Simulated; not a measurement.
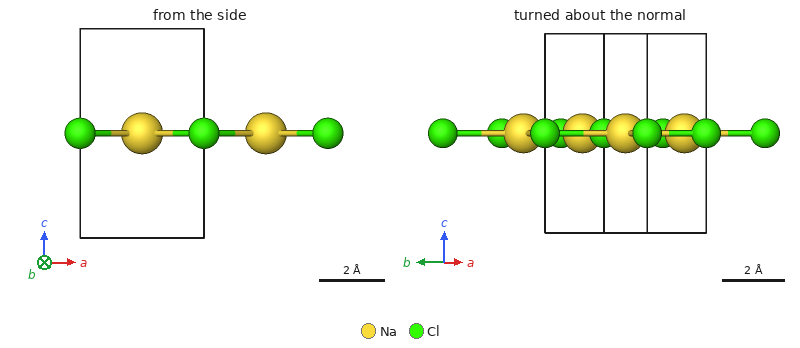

A ball-and-stick picture of a periodic sheet, seen from the side and turned about the normal. The surface normal points up in side views; the box is the simulation cell. 2×2 cells are drawn in the plane, with atoms at the edges repeated.

The cell holds 1 Na, 1 Cl.

Question: Name the terminations.

Answer: The top face ends in Cl and Na, the bottom face in Cl and Na. The two faces are alike.

Question: How thick is it?

Answer: About 0.0 Å from the lowest to the highest atom, with about 7 Å of vacuum to the next image.

Question: What bonds hold it together?

Answer: The Na atoms are each bonded to four Cl in a square planar arrangement at about 2.7 Å. Each Cl atom is coordinated by four Na in a square planar arrangement at about 2.7 Å. The contacts within bonding distance build NaCl layers parallel to the surface.

Starting structure: a random cell made by a generator, so it need not be a real form of the compound. It was relaxed at fixed volume with DFT PBE, scalar-relativistic, plane waves, PAW.

The PBE fixed-volume relaxation behind this (2 atoms in its input) needed 6 s of wall time on one thread of Intel Xeon Platinum 8488C (Sapphire Rapids), with a peak memory of 0.46 GiB. The host was shared, so the time is rough. The program was a development build.
